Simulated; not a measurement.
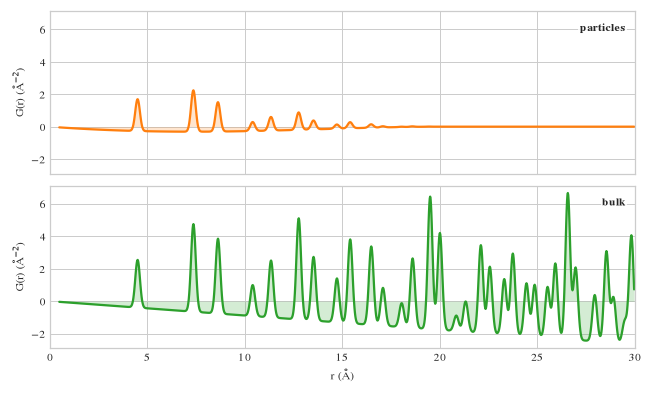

The curve is a calculated X-ray PDF: distances of the static structure, each pair weighted by the product of the atomic numbers (X-ray weights at Q = 0), broadened by Gaussians with σ = 0.12 Å, for spherical particles of Ba with the bulk structure: the bulk G(r) is multiplied by the envelope of a sphere of diameter D, 1 − 3r/2D + r³/2D³, with no surface relaxation. The number density is 0.00705 atoms per Å³. It is based on the input geometry of an electronic-structure calculation (not necessarily at equilibrium); the starting structure was generated, so it need not be a known form of this composition.

**How large are the particles?**

About 20 Å (2.0 nm): the signal is half of the bulk amplitude at r ≈ 6.9 Å and vanishes at r = D, fading from view somewhat earlier.

**Roughly how many atoms does one particle hold?**

About 30 (number density 0.00705 Å⁻³ times πD³/6).

Time and hardware: the run behind this (2 atoms in its input) took 6.6 s (wall time) on 2 threads of Arm Neoverse V1. The host was shared with other jobs. The program was a development build.
